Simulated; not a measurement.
## Geometry relaxation, with input and output: Yb (part 1 of 2)

System: Yb (P6₃/mmc, 4 atoms in the cell).
Method: DFT, PBE, PAW with the program's default frozen-core files, scalar-relativistic, no spin polarisation.

Its volume is 0.60 times that of the source entry. It belongs to a series of runs on one base structure; here: shape and atoms relaxed at 0.6 of the volume. Figures and captions count atoms from 1; the log counts them from 0 in places.

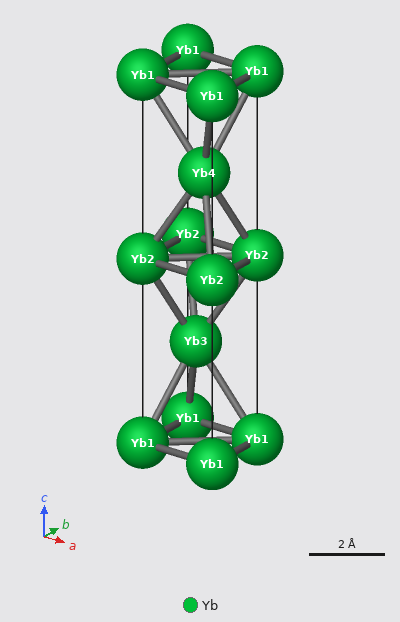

Figure 1. The structure as given in the input (ball-and-stick view of the cell of the calculation, seen slightly off an axis; atoms are numbered from 1 in the order of the input). Near neighbours in the crystal (not all of them lie inside the picture): Yb has 12 Yb at 3.11 to 3.12 Å.

**Summary**

| quantity | value |
| --- | --- |
| outcome | converged |
| space group (tolerance 0.01 Å) | P6₃/mmc (194) |
| electrons treated | 96 |
| free energy | −55177.3775 eV |
| Fermi energy | 18.743 eV |
| pressure | 23.26 GPa |
| final volume | 85.47 Å³ |
| largest force (length of the vector) at the end | under 0.001 eV/Å |
| final cell | a = 3.112 Å, b = 3.112 Å, c = 10.192 Å, α = 90.00°, β = 90.00°, γ = 120.00° |
| hardware | 2 threads of Arm Neoverse V1, 24 GiB of memory available, shared host |
| wall time | 12 s (CPU time 24 s) |
| peak memory | 0.45 GiB |

The cell is under a pressure of 23 GPa at this level, so it is not at its volume of zero pressure.

**Input**
```yaml
crystal:
  lattice:
    - [3.1117368058, 0.0, 0.0]
    - [-1.5558684029, 2.6948431237, 0.0]
    - [0.0, 0.0, 10.1924653572]
  atoms:
    - { symbol: Yb, position: [0.0, 0.0, 0.0] }
    - { symbol: Yb, position: [0.0, 0.0, 0.5] }
    - { symbol: Yb, position: [0.3333333333, 0.6666666667, 0.25] }
    - { symbol: Yb, position: [0.6666666667, 0.3333333333, 0.75] }
kpoints:
  mp_grid: { grid: [11, 11, 3] }
scf:
  occupations: { method: fermi_dirac, width: 0.08 }
hamiltonian:
  xc: pbe
  pseudopotentials: { kind: paw }
output:
  forces: true
  stress: true
  write_density: true
  write_potential: true
  elf: true
  volumetric_format: npy
relax:
  f_tol: 0.005
  max_steps: 30
  cell: { stress_tol: 0.35, fix: [volume] }
```

Command:
```bash
dft run input.yaml --threads 2 --pin off --max-ram 6144MiB --backend cpu --events-out ev --progress --plain --runs-dir out
```

**Output**
```
Engine: dft, aarch64-unknown-linux-gnu
Pseudopotentials: kind: paw
Pseudopotential: Yb, paw, valence charge 24, recommended cutoff 420 eV (normal), Yb.paw
Functional definition: PBE
  parameter kappa = 0.804
  parameter beta = 0.06672455060314922
  exchange = pbe_x(kappa = kappa, mu = beta*pi^2/3)
  correlation = pbe_c(beta = beta)
Crystal: 4 atoms, lattice volume = 85.470 Å³
Basis set: ecut = 420 eV, 1655 PW (Γ), exchange–correlation on 48×48×144 points (8 copies of the dense FFT grid, shifted against one another)
Bands: 58, of which v1, the nominal top of the filled ones, is band 48 counted from 1 (47 counted from 0)
Symmetry: 24 space group operations
Space group: P63/mmc (ITA 194), of the structure as read, at distance tolerance 4.4e-5 Å
k-points: 32 of 363
Non-local potential: Yb, projectors of the file, l = 0: 3, l = 1: 2, l = 2: 2, l = 3: 3
PAW form: soft (Blöchl's): semilocal exchange-correlation on the pseudo side does not see the compensation charge
PAW one-centre angular grid: Yb, 590 points (default); XC on 64 Gauss nodes
Initial density: superposition of atomic densities (neutral atoms: chi_scale 0, normalization atom), corrected by the library's trained network
Initial wavefunctions: pseudopotential atomic-orbital guess
Functional: x = pbe(κ = 0.804, μ = 0.2195149727645171), c = pbe(β = 0.06672455060314922)
SCF iter   1: F=—  HF=-55177.382113 eV  |F-HF|=—  |Δ(HF+E_count)|=         —  Δρ=3.01e-3  dr2=5.66e-3  ethr=1.77e-3  ⟨swp⟩=6.0  Hψ=7808  notcnv=0  defer=4
preconditioner: auto → Kerker (q_TF=auto, 2.782 Å⁻¹)  [metal: Δε(μ)=0.026 eV  Ē_g=9.355 eV  σ=0.080 eV  W_gap=0.08  n_scr=38 (ndim 8)  ℏωp=37.7 eV  f_vac=0.000  D(μ)=5.74/eV (n_scr^D=64)]
SCF iter   2: F=—  HF=-55177.377845 eV  |F-HF|=—  |Δ(HF+E_count)|=   4.27e-3  Δρ=1.68e-3  dr2=1.96e-3  ethr=5.90e-6  ⟨swp⟩=2.6  Hψ=3795  notcnv=0  defer=4
SCF iter   3: F=—  HF=-55177.377462 eV  |F-HF|=—  |Δ(HF+E_count)|=   3.83e-4  Δρ=3.42e-4  dr2=1.26e-4  ethr=2.04e-6  ⟨swp⟩=2.4  Hψ=2674  notcnv=0  defer=4
SCF iter   4: F=—  HF=-55177.377474 eV  |F-HF|=—  |Δ(HF+E_count)|=   1.16e-5  Δρ=1.40e-4  dr2=1.58e-5  ethr=1.32e-7  ⟨swp⟩=2.0  Hψ=3106  notcnv=0  defer=4
SCF iter   5: F=—  HF=-55177.377476 eV  |F-HF|=—  |Δ(HF+E_count)|=   1.88e-6  Δρ=7.17e-5  dr2=4.34e-6  ethr=1.64e-8  ⟨swp⟩=1.9  Hψ=2449  notcnv=0  defer=4
SCF iter   6: F=—  HF=-55177.377476 eV  |F-HF|=—  |Δ(HF+E_count)|=   1.03e-7  Δρ=1.79e-5  dr2=1.33e-7  ethr=4.52e-9  ⟨swp⟩=2.1  Hψ=3180  notcnv=0  defer=4
SCF iter   7: F=-55177.377476 eV  HF=-55177.377476 eV  |F-HF|=1.29e-8  |Δ(HF+E_count)|=   1.25e-7  Δρ=7.69e-6  dr2=2.90e-8  ethr=1.04e-10  ⟨swp⟩=11.3  Hψ=17479  notcnv=0
SCF 1 converged in 7 iterations: F = -55177.377476 eV  dr2 = 2.90e-8
  greatest PAW one-centre occupation: 0.997 electrons in one spin orbital (limit 2), on the Yb atom at site 3 (counted from 0), in its partial waves of l = 0
relax step   1: F+E_penalty+E_count = -55177.37747570 eV  Δ(F+E_penalty+E_count) = +0.000e0 eV  max|allowed force component| = 4.395e-17 eV/Å  Δτ_max = 0.0000 Å  P = +23.257 GPa  Ω = 85.470 Å³  fix = [volume]  reactions: volume +23.257 GPa  (7 SCF iters, dr2 threshold 1.00e-7 eV, accepted)
Initial density: handed on by an earlier stage of this run
Initial wavefunctions: pseudopotential atomic-orbital guess (no wavefunctions were taken with the density)
iter 1 solved again at ethr=5.09e-10 eV; its pass at ethr=3.10e-3 eV (dr2=4.89e-7 eV) is discarded
SCF iter   1: F=—  HF=-55177.377471 eV  |F-HF|=—  |Δ(HF+E_count)|=         —  Δρ=7.67e-6  dr2=2.88e-8  ethr=5.09e-10  ⟨swp⟩=6.7  Hψ=19155  notcnv=0
preconditioner: auto → Kerker (q_TF=auto, 2.782 Å⁻¹)  [metal: Δε(μ)=0.023 eV  Ē_g=9.358 eV  σ=0.080 eV  W_gap=0.07  n_scr=38 (ndim 8)  ℏωp=37.7 eV  f_vac=0.000  D(μ)=5.72/eV (n_scr^D=64)]
SCF iter   2: F=—  HF=-55177.377476 eV  |F-HF|=—  |Δ(HF+E_count)|=   4.35e-6  Δρ=5.86e-6  dr2=2.47e-8  ethr=3.00e-11  ⟨swp⟩=2.6  Hψ=3646  notcnv=0
SCF iter   3: F=—  HF=-55177.377476 eV  |F-HF|=—  |Δ(HF+E_count)|=   4.72e-9  Δρ=1.77e-6  dr2=3.11e-9  ethr=2.58e-11  ⟨swp⟩=2.0  Hψ=2798  notcnv=0
iter 4 did not close the SCF: its close was put off for the readings that it lacked (scf_convergence_deferred on its scf_iter line)
SCF iter   4: F=-55177.377476 eV  HF=-55177.377476 eV  |F-HF|=6.11e-10  |Δ(HF+E_count)|=  9.02e-10  Δρ=8.36e-7  dr2=6.63e-10  ethr=3.23e-12  ⟨swp⟩=2.0  Hψ=3354  notcnv=0
iter 5 did not close the SCF: its close was put off for the readings that it lacked (scf_convergence_deferred on its scf_iter line)
SCF iter   5: F=-55177.377476 eV  HF=-55177.377476 eV  |F-HF|=5.82e-11  |Δ(HF+E_count)|=  7.28e-11  Δρ=3.29e-7  dr2=1.12e-10  ethr=1.00e-12  ⟨swp⟩=2.3  Hψ=3344  notcnv=0
SCF iter   6: F=-55177.377476 eV  HF=-55177.377476 eV  |F-HF|=1.46e-11  |Δ(HF+E_count)|=  1.46e-11  Δρ=1.10e-7  dr2=1.18e-11  ethr=1.00e-12  ⟨swp⟩=6.5  Hψ=11762  notcnv=0
SCF 2 converged in 6 iterations: F = -55177.377476 eV  dr2 = 1.18e-11
relax step   2: F+E_penalty+E_count = -55177.37747571 eV  Δ(F+E_penalty+E_count) = -9.743e-9 eV  max|allowed force component| = 6.245e-17 eV/Å  Δτ_max = 0.0000 Å  P = +23.257 GPa  Ω = 85.470 Å³  fix = [volume]  reactions: volume +23.257 GPa  stress off target by 3.29e-1 GPa on what of the cell is left free  SCF on the basis re-selected at this cell (its energy is not comparable with the rows above)  (6 SCF iters)
```

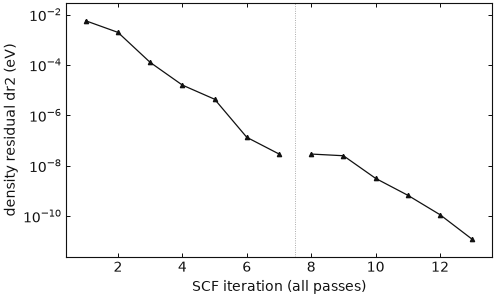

Figure 2. Convergence of the self-consistent field: density residual dr2 against the SCF iteration. The dotted lines part the SCF passes of the relaxation: geometry steps, rejected trials and re-solves on a re-selected basis. The passes take 7 and 6 iterations.

```
basis re-selected at this cell: Δ(F+E_penalty+E_count) = -9.743e-9 eV, ΔP = -0.000 GPa vs the last step (what re-selecting the basis moved, of the pressure what is left beyond the Pulay correction that the steps carried, after the strain that the cell walked since its last selection, with what the two solves' SCF thresholds leave and, on support functions, any second-order correction that the steps lacked; it is no measure of the basis error at this ecutwfc). This SCF's stress stands 3.29e-1 GPa from its target on what of the cell is left free (relax.cell.stress_tol is 3.50e-1 GPa) and its largest allowed force component is 6.25e-17 eV/Å (relax.f_tol is 5.00e-3 eV/Å): within both
SCF converged after 6 iterations
Free energy (F): -55177.377476 eV
Harris-Foulkes:  -55177.377476 eV  (|F-HF|=1.46e-11)
Internal energy: -55177.234822 eV  (E = F + TS)
E sigma→0 (E₀):  -55177.306149 eV
Entropy (-TS):   -0.142653 eV (-35.663 meV/atom)
Fermi energy:    18.742994 eV
--- Per-component energies (eV) ---
  E_band       = 771.945122
  E_kinetic    = 1480.796403
  E_local      = -20420.211670  (includes V_loc(G=0)·N_el)
  E_nonlocal   = 2135.561058
  E_hartree    = 8953.085569
  E_xc         = -678.269061
  E_vxc        = -846.906032  (∫ρ·V_xc dr)
  E_paw        = -29382.535778  (= ΣΔE_a)
  E_vpaw       = 516.534692  (= ΣTr[D̂ρ^β])
  E_aug_tail   = 0.000011  (compensation charges beyond the density's cutoff)
  E_ewald      = -17265.661355
  E_smearing   = -0.142653  (= −TS)
  E_closure    = -0.000000  (closes the sum)
  Σ components = -55177.377476   (vs F -55177.377476, Δ=0.00e0)
--- Forces (eV/Å), atoms counted from 1 ---
  atom   1  Yb    -0.00000000     0.00000000    -0.00000000
  atom   2  Yb    -0.00000000     0.00000000     0.00000000
  atom   3  Yb    -0.00000000     0.00000000     0.00000000
  atom   4  Yb     0.00000000    -0.00000000    -0.00000000
  max |Σ_I F_I| component: 9.25e-18 eV/Å
--- Stress (GPa, compression-positive) ---
       23.421596       0.000000      -0.000000
        0.000000      23.421596       0.000000
       -0.000000       0.000000      22.928104
  P = ⅓ Tr σ = 23.2571 GPa (232.571 kbar)
--- Band table (eV; the first three rows and the last of 32) ---
  k-point 0: bands = ["-32.6948", "-32.6206", "-32.6105", "-32.5350", "-5.8816", "-5.1114", "-5.1065", "-4.4293", "-4.4293", "-4.3349", "-4.3349", "-4.3219", "-4.3219", "-4.2266", "-4.2253", "-4.2253", "12.8040", "14.9427", "14.9459", "16.3321", "17.8384", "17.8514", "17.9038", "17.9526", "17.9724", "18.0101", "18.0688", "18.0688", "18.0774", "18.0774", "18.0836", "18.1288", "18.1288", "18.1426", "18.1426", "18.1633", "18.1950", "18.1950", "18.2095", "18.2095", "18.3080", "18.3080", "18.3294", "18.3294", "18.3365", "18.3384", "18.3468", "18.3488", "20.7386", "20.7567", "21.3957", "21.8249", "21.8249", "21.9838", "21.9838", "22.0907", "22.5761", "22.5761"]
  k-point 1: bands = ["-32.6843", "-32.6556", "-32.5752", "-32.5458", "-5.7831", "-5.5066", "-4.6842", "-4.4160", "-4.4160", "-4.3794", "-4.3794", "-4.3529", "-4.2768", "-4.2768", "-4.2392", "-4.2392", "13.0984", "13.8966", "15.8268", "16.2416", "17.8550", "17.8603", "17.8846", "17.9226", "18.0215", "18.0285", "18.0781", "18.0781", "18.0865", "18.0865", "18.0880", "18.1061", "18.1061", "18.1156", "18.1156", "18.1393", "18.2296", "18.2296", "18.2401", "18.2401", "18.2930", "18.2930", "18.3085", "18.3085", "18.3369", "18.3379", "18.3474", "18.3484", "20.6714", "21.0895", "21.2504", "21.8290", "21.9368", "21.9368", "22.0618", "22.0618", "22.4468", "22.4468"]
  k-point 2: bands = ["-32.6835", "-32.6121", "-32.6019", "-32.5293", "-5.8386", "-5.1222", "-5.1177", "-4.5377", "-4.4626", "-4.4151", "-4.4071", "-4.3590", "-4.3459", "-4.3379", "-4.2413", "-4.2398", "13.1175", "15.2126", "15.2156", "16.6286", "17.8305", "17.8477", "17.9017", "17.9537", "17.9607", "18.0036", "18.0648", "18.0710", "18.0744", "18.0851", "18.0915", "18.1320", "18.1356", "18.1369", "18.1507", "18.1823", "18.1849", "18.1924", "18.2066", "18.2159", "18.2980", "18.3037", "18.3111", "18.3117", "18.3136", "18.3161", "18.3208", "18.3342", "20.5123", "20.6500", "20.9172", "21.4643", "21.8220", "21.8391", "22.1097", "22.2222", "22.6031", "22.8043"]
```
